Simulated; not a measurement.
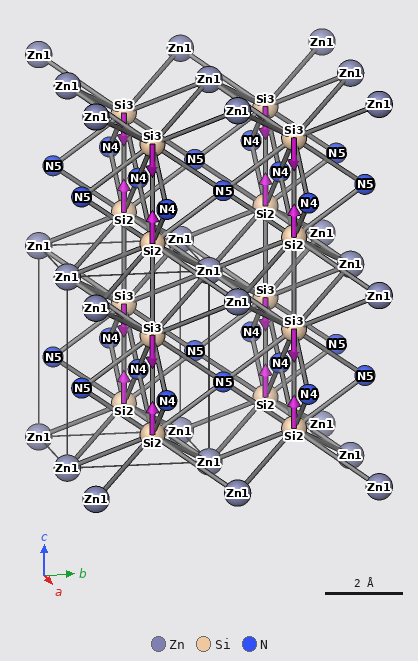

A relaxation of solid ZnSi₂N₂ (a generated structure, set up in P4/mmm) (coarse preliminary run). The starting structure is drawn; purple arrows show the displacements (the part carried along by the change of the cell is left out), 2 times their true length.

Style: ball-and-stick. Shown: the cell of the calculation, repeated 2 × 2 × 2 with one cell outlined, slightly off an axis.

All numbers below come from DFT PBE, scalar-relativistic, plane waves, PAW. Settings: plane-wave cutoff 420 eV; k-point mesh 4 × 4 × 4; occupations gaussian; smearing width 0.1 eV; no spin polarisation; cell and atoms relaxed; force threshold 0.04 eV/Å; at most 70 steps.

**Which element moves most?**

Silicon: up to 0.45 Å, against 0.00 Å for nitrogen.

**Describe the change and its energy.**

The largest moves relative to the cell, 0.45 Å, are those of Si2 and Si3. Si2 goes along +c. N and Zn stay in place. Cell: a = b 3.757 → 3.223 Å (−14.2 %), c 5.096 → 6.269 Å (+23.0 %). Volume −9.4 %. Some distances before and after: Si2–Si3 2.446 → 3.916 Å, Si2–N4 2.299 → 1.995 Å, Si2–Si3 (another image) 2.650 → 2.353 Å, Zn1–Si2 2.924 → 3.005 Å. The space group stays P4/mmm (No. 123). Over 13 accepted moves (16 points after the start) the energy falls by 417 meV per atom. Largest force component: 2.8 eV/Å at the start, 0.0022 eV/Å at the end. Pressure: −17.35 GPa at the start and 0.05 GPa at the end. The line search rejected the trial step at point 9 of the run, counted from 0. At 2 points the geometry stayed and the basis and grid were re-selected for the new cell (energy shift of 15.3 meV per atom at most each time).

Limits of the set-up: the k-point mesh may be coarse for a cell with partly filled bands.

Time and hardware: the PBE cell relaxation behind this (5 atoms in its input) took 44 s of wall time on one thread of Intel Xeon at 2.7 GHz, with a peak memory of 0.38 GiB. The command was `dft run input.yaml --threads 1 --pin off --max-ram 2560MiB --backend cpu --events-out ev --progress --plain --runs-dir out`. The host was shared, and the program was a development build.
